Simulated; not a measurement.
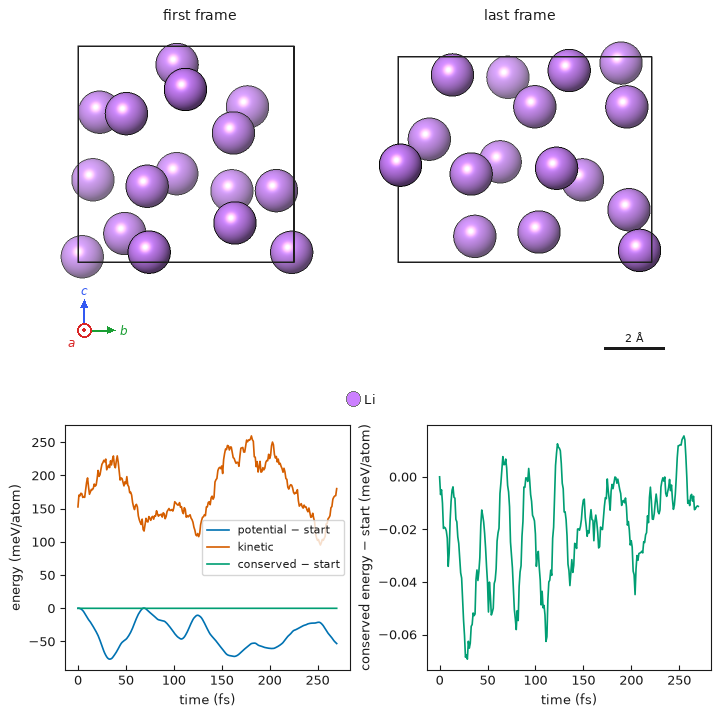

First-principles dynamics of a 16-atom cell of Li, 270 fs long. It starts from the last geometry of an earlier run, with fresh velocities. Style: spheres-only. Shown: the simulation cell, along the a axis.

All numbers below come from an electronic-structure code, DFT PBE, scalar-relativistic, plane waves, PAW. Set-up: plane-wave cutoff 420 eV; k-point mesh 2 × 2 × 2; Fermi-Dirac smearing 0.16 eV; low-accuracy preset; volume 1.15 times that of the reference cell; Langevin thermostat and barostat (NPT); set temperature 1260 K; time step 1 fs; friction 0.01 per fs; target pressure 0 GPa.

### Is this trajectory numerically sound?

The conserved quantity stays between −0.069 and 0.016 meV per atom of its start. A straight-line fit has a slope that amounts to +0.029 meV per atom over 270 fs (under 0.1 % of the mean kinetic energy), and the ripple about it is under 0.1 % of the kinetic energy's fluctuation. With a drift under 2 % and a ripple under 7 %, the integration is accurate. Over the second half the temperature averages 1480 K (spread ±340 K). The potential energy still changes at the end, so equilibrium isn't shown. The potential energy in the second half lies on average 47.6 meV per atom below the first frame. The first frame is far from relaxed (forces up to 1.8 eV/Å), so much of the motion is the structure settling. The mean pressure there is −0.3 GPa. The volume ends +14.1 % from the start.

Limits of the set-up: the k-point mesh may be coarse for a cell with partly filled bands; the program's low-accuracy preset was used.

Cost: 19 min on 1 thread of Intel(R) Xeon(R) Platinum 8488C (Sapphire Rapids) (shared host), peak memory 0.69 GiB.
